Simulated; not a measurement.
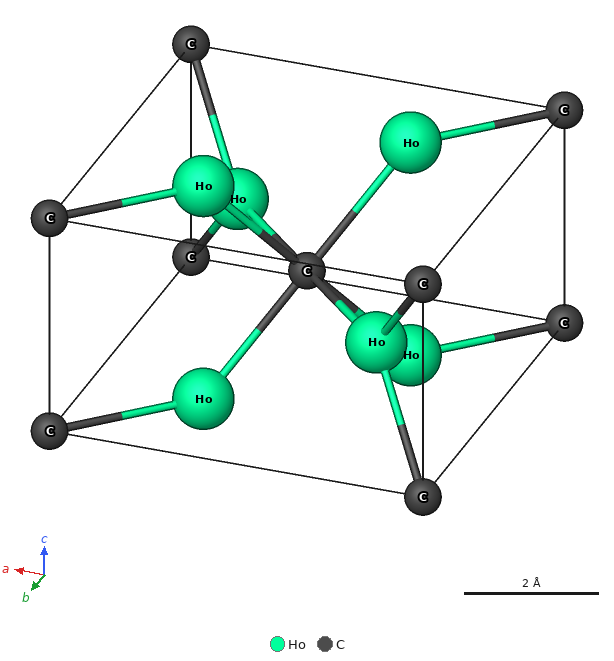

Normal modes of solid Ho$_{2}$C (a generated structure), space group P4₂/mnm (No. 136), at the zone centre. A ball-and-stick model of the cell of the calculation, seen from a free direction.

Computed with an electronic-structure code, DFT PBE, scalar-relativistic, plane waves, PAW; 4f electrons in the core of a trivalent norm-conserving potential. (plane-wave cutoff 690 eV; k-point mesh 6 × 6 × 10; occupations fermi dirac; smearing width 0.15 eV; no spin polarisation)

The frequencies depend somewhat on the k-mesh and the smearing.

Which optical modes does it have, at what frequencies, and is it stable there?

Answer. The calculation's cell holds 6 atoms, so there are 15 optical modes, in 11 levels. The optical modes span B₁g + 2B₁u + E_g + A₂g + 3E_u + A₁g + B₂g + A₂u. The lowest is so near zero that its sign isn't certain.

```
level  symmetry  frequency (cm⁻¹)         activity
    1       B₁g               15i     Raman-active
    2       B₁u                67           silent
    3       E_g                98     Raman-active
    4       A₂g               106           silent
    5       E_u               119  infrared-active
    6       A₁g               120     Raman-active
    7       B₂g               176     Raman-active
    8       B₁u               253           silent
    9       E_u               284  infrared-active
   10       A₂u               357  infrared-active
   11       E_u               372  infrared-active
```

In this calculation the crystal has no gap, so free carriers would screen its infrared response.

The modes drawn as arrows (one member of each degenerate set), 6 of the levels:

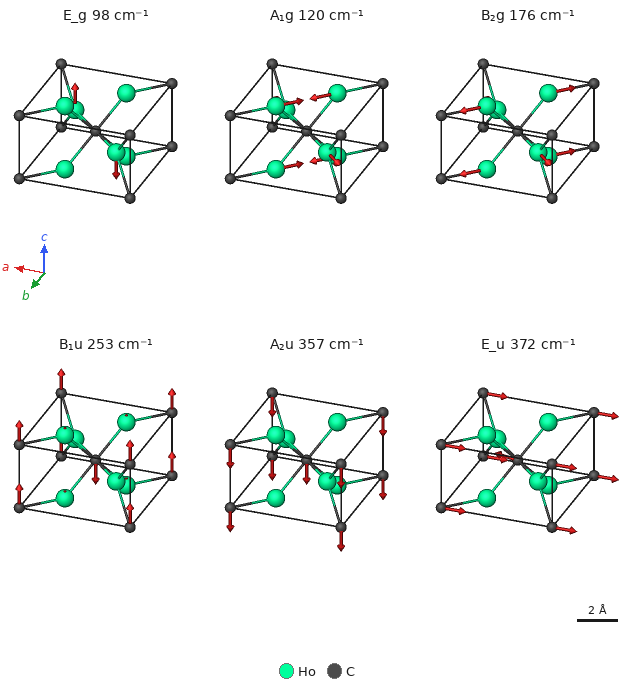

The PBE phonon run behind this took 27 min on one thread of Arm Neoverse V2, with a peak memory of 2 GiB. The command was `dft run input.yaml --threads 1 --pin off --max-ram 2560MiB --backend cpu --events-out ev --progress --plain --runs-dir out`. The host was shared, so the time is rough. The program was a development build.
